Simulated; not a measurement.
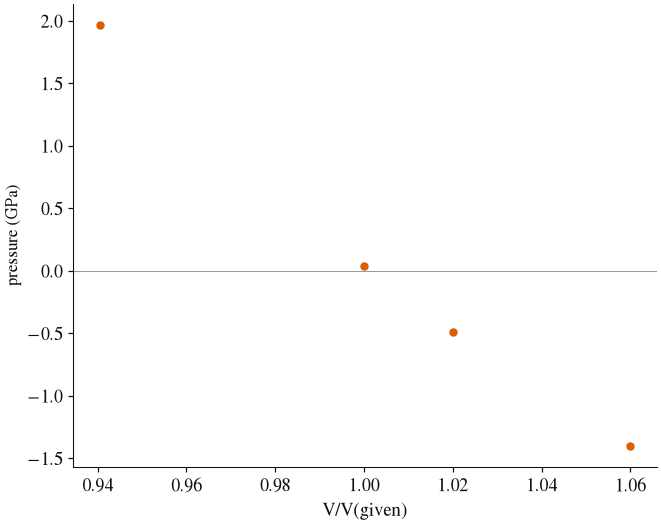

The plot gives the computed pressure against V/V(given) for BaS, space group F-43m (No. 216) (cell built by us, not taken from a database).

Starting cell:
```cif
data_structure
_symmetry_space_group_name_H-M 'P 1'
_symmetry_Int_Tables_number 1
_cell_length_a 4.9726
_cell_length_b 4.9726
_cell_length_c 4.9726
_cell_angle_alpha 60.000
_cell_angle_beta 60.000
_cell_angle_gamma 60.000
_cell_volume 86.94
loop_
_atom_site_label
_atom_site_type_symbol
_atom_site_fract_x
_atom_site_fract_y
_atom_site_fract_z
_atom_site_occupancy
Ba1 Ba 0.00000 0.00000 0.00000 1
S1 S 0.25000 0.25000 0.25000 1
```

Calculation: periodic Kohn-Sham DFT of a crystal at fixed atoms, scaled to the stated factor times the given cell; pressure positive in compression. Level: PBE.

method frozen-core PAW; relativity scalar; k mesh 9×9×9; occupations Fermi–Dirac; smearing width 0.08 eV; wave cutoff 420 eV; PAW set soft_2.

V(given) is 43.47 Å³/atom.

The point at V/V(given) 0.980 is left out of the plot. What does the calculation give there?

```
V/V(given)  pressure (GPa)
     0.980           0.623
```

Note: no spin-orbit coupling on heavy atoms.

Time and hardware: 5 timed runs behind this (inputs of 2 atoms) needed 2 to 11 s of wall time each (median 2 s), on one thread of AMD EPYC 9R45 (Zen 5). Launch command: `dft run input.yaml --threads 1 --pin off --max-ram 2048MiB --backend cpu --events-out ev --progress --plain --runs-dir out`. The hosts were shared, and the program was a development build.
